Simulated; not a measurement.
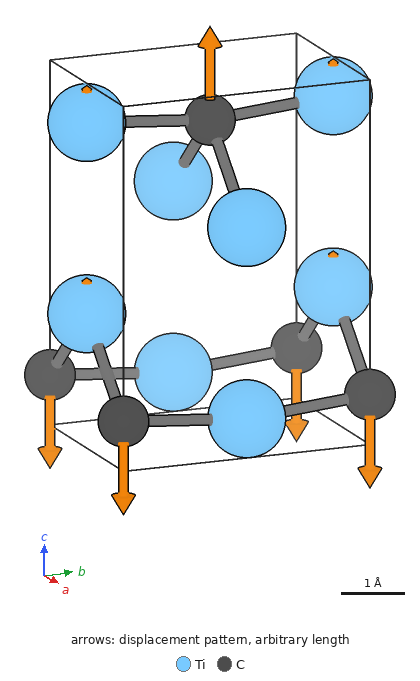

One vibrational mode of solid Ti$_{2}$C (a generated structure) at the zone centre. The orange arrows are the displacements of the atoms (eigenvector over the root of the mass), of arbitrary overall length and sign. Style: ball-and-stick. Shown: the cell of the calculation, slightly off an axis.

Computed with an electronic-structure code, DFT PBE, scalar-relativistic, plane waves, PAW.

Input file:
```yaml
crystal:
  lattice:
    - [3.0764035588, 0.0, 0.0]
    - [0.0, 4.2783188481, 0.0]
    - [0.0, 0.0, 6.0629416743]
  atoms:
    - { symbol: Ti, position: [0.0, 0.5, 0.6316777641] }
    - { symbol: Ti, position: [0.0, 0.5, 0.1075722579] }
    - { symbol: Ti, position: [0.5, 0.0, 0.3683222359] }
    - { symbol: Ti, position: [0.5, 0.0, 0.8924277421] }
    - { symbol: C, position: [0.5, 0.5, 0.86312526] }
    - { symbol: C, position: [0.0, 0.0, 0.13687474] }
basis:
  ecutwfc: 420
kpoints:
  mp_grid: { grid: [12, 10, 6] }
hamiltonian:
  xc: pbe
scf:
  occupations: { method: fermi_dirac, width: 0.15 }
output:
  eigenvalues: true
phonons:
  method: dfpt
  eigenvectors: true
  qmesh: [2, 2, 1]
  temperatures: { t_max: 1000, t_step: 100 }
  qpath:
    path:
      - [[0.0, 0.0, 0.0], [0.5, 0.0, 0.0], [0.5, 0.5, 0.0], [0.0, 0.5, 0.0], [0.0, 0.0, 0.0], [0.0, 0.0, 0.5], [0.5, 0.0, 0.5], [0.5, 0.5, 0.5], [0.0, 0.5, 0.5], [0.0, 0.0, 0.5]]
      - [[0.5, 0.0, 0.0], [0.5, 0.0, 0.5]]
      - [[0.0, 0.5, 0.0], [0.0, 0.5, 0.5]]
      - [[0.5, 0.5, 0.0], [0.5, 0.5, 0.5]]
    npoints: 8
```

Run as
```bash
dft run input.yaml --threads 4 --pin off --max-ram 8192MiB --backend cpu --events-out ev --progress --plain --runs-dir out
```

The frequencies depend somewhat on the k-mesh and the smearing.

Give the symmetry, activity and frequency of this mode.

This is the A_g mode at 69.4 meV, optical level 11 of 15, counted from below, Raman-active by symmetry. All motion is along c; atoms of one kind move against one another, with no net shift of any sublattice; the kinetic energy is shared as C 94 %, Ti 6 %.

The PBE phonon run behind this took 7.1 min of wall time on 4 threads of Arm Neoverse V2, with a peak memory of 1.8 GiB. The host was shared, so the time is rough. The program was a development build.
